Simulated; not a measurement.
## LaNbO4: phonon calculation

LaNbO4 (I4₁/a, 12 atoms in the cell), computed with DFT PBE, scalar-relativistic, plane waves, PAW, no spin polarisation.

The structure was built on a prototype by a generator; it need not be a known phase. It belongs to a series of runs on one base structure; here: dielectric tensors at the zone centre, without U. Figures and captions count atoms from 1; the log counts them from 0 in places.

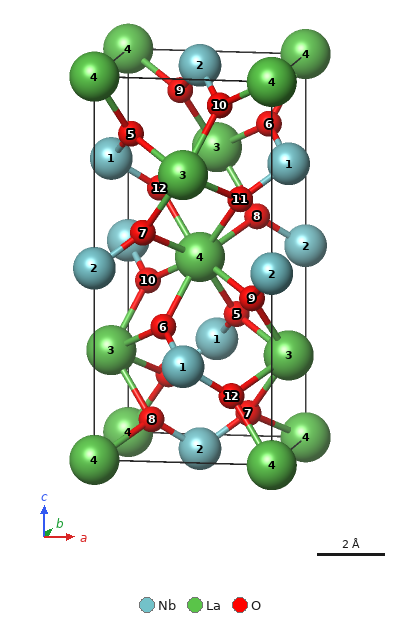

The structure (ball-and-stick view of the cell 2 times as large as that of the calculation, set on its symmetry axes, seen slightly off an axis; atoms are numbered from 1 in the order of the input). An atom can appear more than once, as a periodic image. Near neighbours in the periodic cell (some may lie outside the picture): Nb has 4 O at 1.87 Å; La has 8 O at 2.54 to 2.55 Å; O has 2 La at 2.54 to 2.55 Å and 1 Nb at 1.87 Å.

**The input**
```yaml
crystal:
  lattice:
    - [-2.7342518706, 2.7342518706, 5.8767338648]
    - [2.7342518706, -2.7342518706, 5.8767338648]
    - [2.7342518706, 2.7342518706, -5.8767338648]
  atoms:
    - { symbol: Nb, position: [0.25, 0.75, 0.5] }
    - { symbol: Nb, position: [0.5, 0.5, 0.0] }
    - { symbol: La, position: [0.75, 0.25, 0.5] }
    - { symbol: La, position: [0.0, 0.0, 0.0] }
    - { symbol: O, position: [0.0913956959, 0.992200982, 0.4144415807] }
    - { symbol: O, position: [0.5777594012, 0.6769541152, 0.5855584193] }
    - { symbol: O, position: [0.742200982, 0.8277594012, 0.400805286] }
    - { symbol: O, position: [0.4269541152, 0.3413956959, 0.599194714] }
    - { symbol: O, position: [0.6586043041, 0.257799018, 0.0855584193] }
    - { symbol: O, position: [0.1722405988, 0.5730458848, 0.9144415807] }
    - { symbol: O, position: [0.007799018, 0.4222405988, 0.099194714] }
    - { symbol: O, position: [0.3230458848, 0.9086043041, 0.900805286] }
basis:
  ecutwfc: 420
kpoints:
  mp_grid: { grid: [6, 6, 6] }
hamiltonian:
  xc: pbe
scf:
  occupations: { method: fixed }
output: {}
phonons:
  method: dfpt
  dielectric: true
  rigid_motions: translations
```

Machine: 8 threads of Arm Neoverse V2, 24 GiB of memory available, shared host.

Run as:
```bash
dft run input.yaml --threads 8 --pin off --max-ram 14336MiB --backend cpu --events-out ev --progress --plain --runs-dir out
```

**Output**
```
Engine: dft, aarch64-unknown-linux-gnu
Pseudopotentials: kind: paw
Pseudopotential: Nb, paw, valence charge 13, recommended cutoff 420 eV (normal), Nb.paw
Pseudopotential: La, paw, valence charge 11, recommended cutoff 420 eV (normal), La.paw
Pseudopotential: O, paw, valence charge 6, recommended cutoff 420 eV (normal), O.paw
Functional definition: PBE
  parameter kappa = 0.804
  parameter beta = 0.06672455060314922
  exchange = pbe_x(kappa = kappa, mu = beta*pi^2/3)
  correlation = pbe_c(beta = beta)
Crystal: 12 atoms, lattice volume = 175.741 Å³
Basis set: ecut = 420 eV, 3475 PW (Γ), exchange–correlation on 96×96×96 points (8 copies of the dense FFT grid, shifted against one another)
Bands: 60, of which v1, the nominal top of the filled ones, is band 48 counted from 1 (47 counted from 0)
Symmetry: 8 space group operations
k-points: 112 of 216 (irreducible under 1 space group operation, time reversal used)
Non-local potential: Nb, projectors of the file, l = 0: 3, l = 1: 2, l = 2: 2, l = 3: 1
Non-local potential: La, projectors of the file, l = 0: 3, l = 1: 2, l = 2: 2, l = 3: 3
Non-local potential: O, projectors of the file, l = 0: 2, l = 1: 2, l = 2: 1
PAW form: soft (Blöchl's): semilocal exchange-correlation on the pseudo side does not see the compensation charge
PAW one-centre angular grid: Nb, 590 points (default); XC on 64 Gauss nodes
PAW one-centre angular grid: La, 590 points (default); XC on 64 Gauss nodes
PAW one-centre angular grid: O, 110 points (default); XC on 64 Gauss nodes
Initial density: superposition of atomic densities (neutral atoms: chi_scale 0, normalization atom), corrected by the library's trained network
Initial wavefunctions: pseudopotential atomic-orbital guess
Functional: x = pbe(κ = 0.804, μ = 0.2195149727645171), c = pbe(β = 0.06672455060314922)
SCF iter   1: F=—  HF=-26162.331628 eV  |F-HF|=—  |Δ(HF+E_count)|=         —  Δρ=2.04e-3  dr2=4.32e-3  ethr=1.77e-3  ⟨swp⟩=4.4  Hψ=23841  notcnv=0  defer=1043
preconditioner: auto → Resta (q_TF=auto, 2.467 Å⁻¹)  ε∞=5.6  [insulator: Δε(μ)=4.167 eV  Ē_g=11.423 eV  n_scr=36 (ndim 8)  ℏωp=24.4 eV  f_vac=0.030  ε∞_Penn≈5.6]
SCF iter   2: F=—  HF=-26162.333356 eV  |F-HF|=—  |Δ(HF+E_count)|=   1.73e-3  Δρ=1.14e-3  dr2=8.96e-4  ethr=4.50e-6  ⟨swp⟩=3.5  Hψ=14449  notcnv=0  defer=1120
SCF iter   3: F=—  HF=-26162.334266 eV  |F-HF|=—  |Δ(HF+E_count)|=   9.10e-4  Δρ=5.35e-4  dr2=2.28e-4  ethr=9.33e-7  ⟨swp⟩=2.0  Hψ=8866  notcnv=0  defer=1120
SCF iter   4: F=—  HF=-26162.334547 eV  |F-HF|=—  |Δ(HF+E_count)|=   2.80e-4  Δρ=9.28e-5  dr2=1.43e-5  ethr=2.37e-7  ⟨swp⟩=2.0  Hψ=10543  notcnv=0  defer=1120
SCF iter   5: F=—  HF=-26162.334562 eV  |F-HF|=—  |Δ(HF+E_count)|=   1.52e-5  Δρ=2.60e-5  dr2=1.55e-6  ethr=1.49e-8  ⟨swp⟩=2.0  Hψ=9505  notcnv=0  defer=1089
SCF iter   6: F=—  HF=-26162.334381 eV  |F-HF|=—  |Δ(HF+E_count)|=   1.81e-4  Δρ=6.73e-6  dr2=9.41e-8  ethr=1.62e-9  ⟨swp⟩=2.0  Hψ=10249  notcnv=0  defer=973
SCF iter   7: F=—  HF=-26162.334381 eV  |F-HF|=—  |Δ(HF+E_count)|=   1.28e-7  Δρ=1.20e-6  dr2=2.77e-9  ethr=9.81e-11  ⟨swp⟩=2.0  Hψ=10470  notcnv=0  defer=974
SCF iter   8: F=-26162.334381 eV  HF=-26162.334381 eV  |F-HF|=1.16e-10  |Δ(HF+E_count)|=   3.96e-9  Δρ=2.12e-7  dr2=8.24e-11  ethr=1.00e-12  ⟨swp⟩=16.1  Hψ=54816  notcnv=0
SCF 1 converged in 8 iterations: F = -26162.334381 eV  dr2 = 8.24e-11
  greatest PAW one-centre occupation: 0.999 electrons in one spin orbital (limit 2), on the Nb atom at site 1 (counted from 0), in its partial waves of l = 0
NSCF: frozen V_eff on 4 k-points
DFPT response loops at Γ: preconditioner auto → Resta (q_TF=auto, 2.467 Å⁻¹)  ε∞=3.8 (no band partly filled); β = 1.00, the filter's whole step (`scf.mixing.beta` (0.50) is not read by the response loops at its default; to damp them type it under 1.00, their step now; it binds the ground state too); Broyden in place of MSR1
SCF converged after 8 iterations
Free energy (F): -26162.334381 eV
Harris-Foulkes:  -26162.334381 eV  (|F-HF|=1.16e-10)
Internal energy: -26162.334381 eV  (E = F + TS)
E sigma→0 (E₀):  -26162.334381 eV
Fermi energy:    8.114356 eV
--- Per-component energies (eV) ---
  E_band       = -422.610361
  E_kinetic    = 2569.699114
  E_local      = -5598.587429  (includes V_loc(G=0)·N_el)
  E_nonlocal   = 807.542806
  E_hartree    = 1949.840001
  E_xc         = -1221.216816
  E_vxc        = -1474.965564  (∫ρ·V_xc dr)
  E_paw        = -18241.955994  (= ΣΔE_a)
  E_vpaw       = -625.998644  (= ΣTr[D̂ρ^β])
  E_aug_tail   = 0.019558  (compensation charges beyond the density's cutoff)
  E_ewald      = -6427.675621
  E_smearing   = -0.000000  (= −TS)
  E_closure    = -0.000000  (closes the sum)
  Σ components = -26162.334381   (vs F -26162.334381, Δ=0.00e0)
--- Band table (eV; the first three rows and the last of 112) ---
  k-point 0: bands = ["-45.7736", "-45.7710", "-22.1006", "-22.1006", "-22.0919", "-22.0919", "-22.0805", "-22.0373", "-21.7400", "-21.6488", "-8.4839", "-8.2908", "-8.0205", "-8.0205", "-7.8802", "-7.8802", "-7.7558", "-7.6256", "-5.1880", "-5.0220", "-5.0220", "-4.7870", "-4.7870", "-4.6563", "4.4507", "4.5739", "4.5739", "4.6927", "4.8135", "5.2442", "5.4548", "5.7088", "5.7147", "5.8753", "5.8753", "6.0821", "6.5161", "6.6121", "6.6121", "6.9023", "6.9901", "6.9901", "7.2689", "7.2689", "7.5770", "7.6901", "8.0948", "8.0948", "12.5620", "12.5634", "12.7361", "12.8016", "12.9843", "12.9843", "13.0177", "13.0177", "13.0478", "13.1719", "13.1719", "13.2248"]
  k-point 1: bands = ["-45.7734", "-45.7712", "-22.1015", "-22.1010", "-22.1008", "-22.0959", "-22.0743", "-22.0392", "-21.7241", "-21.6534", "-8.4899", "-8.4561", "-8.0929", "-7.9848", "-7.9319", "-7.7542", "-7.7118", "-7.5043", "-5.2443", "-5.0101", "-4.9223", "-4.9084", "-4.8256", "-4.5741", "4.4135", "4.4616", "4.6683", "4.9039", "5.1936", "5.1987", "5.4179", "5.5044", "5.6627", "5.6920", "5.9615", "6.0878", "6.3280", "6.4605", "6.6697", "6.9771", "6.9775", "7.1068", "7.1558", "7.3641", "7.7102", "7.7590", "7.8801", "8.0058", "12.4896", "12.5242", "12.7468", "12.8267", "12.9981", "13.0113", "13.0466", "13.0683", "13.1174", "13.1376", "13.1696", "13.1990"]
  k-point 2: bands = ["-45.7730", "-45.7717", "-22.1069", "-22.1027", "-22.1005", "-22.0989", "-22.0644", "-22.0454", "-21.7018", "-21.6694", "-8.5019", "-8.3840", "-8.2149", "-7.9938", "-7.8844", "-7.8326", "-7.6079", "-7.5235", "-5.2698", "-5.0790", "-4.9682", "-4.8905", "-4.7454", "-4.5241", "4.5330", "4.7305", "4.8865", "4.9545", "5.0719", "5.0834", "5.3012", "5.5801", "5.6253", "5.6856", "5.9892", "6.0867", "6.2919", "6.6060", "6.7453", "6.8333", "6.8519", "7.1952", "7.2076", "7.4450", "7.4544", "7.5418", "7.8879", "7.9490", "12.3559", "12.4023", "12.7392", "12.7984", "12.9422", "12.9924", "13.0401", "13.0690", "13.0987", "13.1575", "13.1752", "13.1972"]
  k-point 111: bands = ["-45.7723", "-45.7723", "-22.1101", "-22.1101", "-22.0824", "-22.0824", "-22.0648", "-22.0648", "-21.6880", "-21.6880", "-8.4648", "-8.4648", "-8.2588", "-8.2588", "-7.6026", "-7.6026", "-7.5309", "-7.5309", "-5.4026", "-5.4026", "-4.9275", "-4.9275", "-4.5312", "-4.5312", "4.4017", "4.4017", "5.0621", "5.0621", "5.0859", "5.0859", "5.1885", "5.1885", "5.4055", "5.4055", "6.3556", "6.3556", "6.4117", "6.4117", "6.6282", "6.6282", "7.0302", "7.0302", "7.5433", "7.5433", "7.6859", "7.6859", "8.1130", "8.1130", "12.3567", "12.3567", "12.7630", "12.7630", "12.7910", "12.7910", "13.0864", "13.0864", "13.0961", "13.0961", "13.1235", "13.1235"]
--- Phonons (Γ-DFPT): 7 representative perturbations + reference, on 112 of 216 k-points (Σ response iterations 33) ---
  k mesh reduced under 1 symmetry operation, with k and −k counted as one. Each operation leaves every solved perturbation unchanged. A smaller set is not considered because the run solves the response to a homogeneous field
  ASR residual: 7.828e-5 → 0.000e0 eV/Å²; symmetrization residual: 4.046e-6 eV/Å²
  ASR residual per site (eV/Å²): 7.46e-5 7.46e-5 7.83e-5 7.83e-5 2.81e-5 2.81e-5 2.81e-5 2.81e-5 2.81e-5 2.81e-5 2.81e-5 2.81e-5
  Γ frequencies (cm⁻¹): 0.00 0.00 0.00 91.64 111.35 111.35 130.46 131.11 131.11 148.12 149.74 149.74 157.95 157.95 195.57 196.17 244.23 264.35 264.35 281.12 283.02 283.02 296.65 357.47 357.47 363.90 388.19 442.88 626.10 632.07 632.07 645.35 645.35 680.70 781.21 787.63
  ε∞ (high-frequency dielectric tensor):
        4.645206     0.000001    -0.000000
       -0.000001     4.645206     0.000000
        0.000000    -0.000000     4.396864
  ε⁰ (static dielectric tensor: ions relaxed, cell fixed):
       20.130267     0.000001     0.000000
       -0.000001    20.130267     0.000000
        0.000000     0.000000    15.867854
  ε⁰ − ε∞ (ionic part):
       15.485061     0.000000     0.000000
        0.000000    15.485061     0.000000
        0.000000     0.000000    11.470990
  softest optical mode at Γ: 91.64 cm⁻¹; the repairs (sum rule, projections) moved no ω² at Γ by more than (1.80 cm⁻¹)²
  Born effective charges Z* (e; rows j = field, columns β = displacement):
    site 0:
         5.13142    0.25219   -0.00000
        -0.25219    5.13142    0.00000
         0.00000    0.00000    4.64543
    site 1:
         5.13142    0.25219   -0.00000
        -0.25219    5.13142    0.00000
        -0.00000    0.00000    4.64543
    site 2:
         4.72728   -0.22530   -0.00000
         0.22530    4.72728    0.00000
         0.00000    0.00000    4.50013
    site 3:
         4.72728   -0.22530   -0.00000
         0.22530    4.72728    0.00000
        -0.00000    0.00000    4.50013
    site 4:
        -2.12697    0.96678   -0.39238
         0.98023   -2.80238    0.95311
        -0.29201    0.99002   -2.28639
    site 5:
        -2.12697    0.96678    0.39238
         0.98023   -2.80238   -0.95311
         0.29201   -0.99002   -2.28639
    site 6:
        -2.80238   -0.98023   -0.95311
        -0.96678   -2.12697   -0.39238
        -0.99002   -0.29201   -2.28639
    site 7:
        -2.80238   -0.98023    0.95311
        -0.96678   -2.12697    0.39238
         0.99002    0.29201   -2.28639
    site 8:
        -2.12697    0.96678   -0.39238
         0.98023   -2.80238    0.95311
        -0.29201    0.99002   -2.28639
    site 9:
        -2.12697    0.96678    0.39238
         0.98023   -2.80238   -0.95311
         0.29201   -0.99002   -2.28639
    site 10:
        -2.80238   -0.98023   -0.95311
        -0.96678   -2.12697   -0.39238
        -0.99002   -0.29201   -2.28639
    site 11:
        -2.80238   -0.98023    0.95311
        -0.96678   -2.12697    0.39238
         0.99002    0.29201   -2.28639
  Z* charge neutrality: 4.063e-5 e pre-enforcement
  k-mesh period / interband length: 32.8 Å / 1.19 Å = 27.61 at k = (0.0000, 0.0000, 0.0000), direct gap 4.467 eV — 14 or more, which is no proof of convergence
  optical modes at Γ without the LO–TO term, one row a degenerate level:
      ω (cm⁻¹)  modes    IR ((D/Å)²/amu)
         91.64      1             0.0000
        111.35      2             0.0000
        130.46      1             5.6386
        131.11      2            16.3238
        148.12      1             0.0000
        149.74      2             0.0000
        157.95      2            24.0182
        195.57      1             0.0000
        196.17      1            15.1627
        244.23      1             0.0000
        264.35      2             0.0000
        281.12      1             0.0000
        283.02      2            19.5198
        296.65      1             0.0000
        357.47      2             0.0000
        363.90      1             0.0000
        388.19      1            10.5791
        442.88      1             0.0000
        626.10      1            58.6607
        632.07      2           158.1454
        645.35      2             0.0000
        680.70      1             0.0000
        781.21      1             0.0000
        787.63      1             0.0000
  optical modes at Γ + LO–TO along q̂ = [1.0000, 0.0000, 0.0000]:
      ω (cm⁻¹)  modes    IR ((D/Å)²/amu)
         91.64      1             0.0000
        111.35      2             0.0000
        130.46      1             5.6386
        131.11      1             8.1619
        140.80      1             0.0895
        148.12      1             0.0000
        149.74      2             0.0000
        157.95      1            12.0091
        195.57      1             0.0000
        196.17      1            15.1627
        212.54      1             3.0266
        244.23      1             0.0000
        264.35      2             0.0000
        281.12      1             0.0000
        283.02      1             9.7599
        296.65      1             0.0000
        322.78      1             7.0722
        357.47      2             0.0000
        363.90      1             0.0000
        388.19      1            10.5791
        442.88      1             0.0000
        626.10      1            58.6607
        632.07      1            79.0727
        645.35      2             0.0000
        680.70      1             0.0000
        781.21      1             0.0000
        787.63      1             0.0000
        798.34      1            98.8154
  optical modes at Γ + LO–TO along q̂ = [0.0000, 1.0000, 0.0000]:
      ω (cm⁻¹)  modes    IR ((D/Å)²/amu)
         91.64      1             0.0000
        111.35      2             0.0000
        130.46      1             5.6386
        131.11      1             8.1619
        140.80      1             0.0895
        148.12      1             0.0000
        149.74      2             0.0000
        157.95      1            12.0091
        195.57      1             0.0000
        196.17      1            15.1627
        212.54      1             3.0266
        244.23      1             0.0000
        264.35      2             0.0000
        281.12      1             0.0000
        283.02      1             9.7599
        296.65      1             0.0000
        322.78      1             7.0722
        357.47      2             0.0000
        363.90      1             0.0000
        388.19      1            10.5791
        442.88      1             0.0000
        626.10      1            58.6607
        632.07      1            79.0727
        645.35      2             0.0000
        680.70      1             0.0000
        781.21      1             0.0000
        787.63      1             0.0000
        798.34      1            98.8154
  optical modes at Γ + LO–TO along q̂ = [0.0000, 0.0000, 1.0000]:
      ω (cm⁻¹)  modes    IR ((D/Å)²/amu)
         91.64      1             0.0000
        111.35      2             0.0000
        131.11      2            16.3238
        144.48      1             0.3056
        148.12      1             0.0000
        149.74      2             0.0000
        157.95      2            24.0182
        195.57      1             0.0000
        244.23      1             0.0000
        256.82      1             5.3654
        264.35      2             0.0000
        281.12      1             0.0000
        283.02      2            19.5198
        296.65      1             0.0000
        357.47      2             0.0000
        363.90      1             0.0000
        415.58      1             5.4399
        442.88      1             0.0000
        632.07      2           158.1454
        645.35      2             0.0000
        680.70      1             0.0000
        766.28      1            78.9304
        781.21      1             0.0000
        787.63      1             0.0000
```

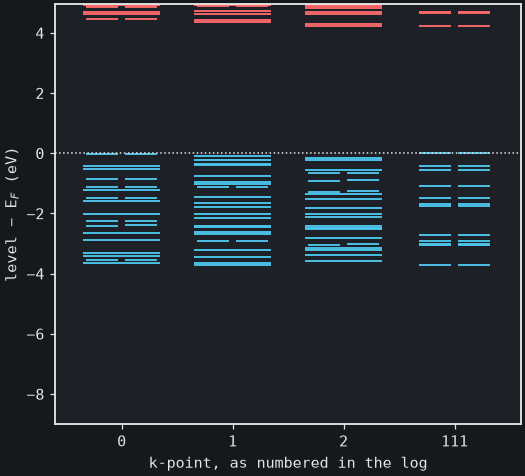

Kohn–Sham levels near the Fermi level (dotted) at the few k-points that the log prints; levels within 0.02 eV of each other stand side by side. Among these points the highest filled and lowest empty levels are 4.24 eV apart; the gap on the full mesh, 4.19 eV, has an edge at a point that isn't printed.

**Summary**

| quantity | value |
| --- | --- |
| outcome | converged |
| space group (tolerance 0.01 Å) | I4₁/a (88) |
| electrons treated | 96 |
| free energy | −26162.3344 eV |
| Fermi energy | 8.114 eV |
| gap on the k-point mesh | 4.19 eV |
| ε∞ (xx, yy, zz) | 4.65, 4.65, 4.40 |
| wall time | 5.2 min (CPU time 40 min) |
| peak memory | 5.3 GiB |
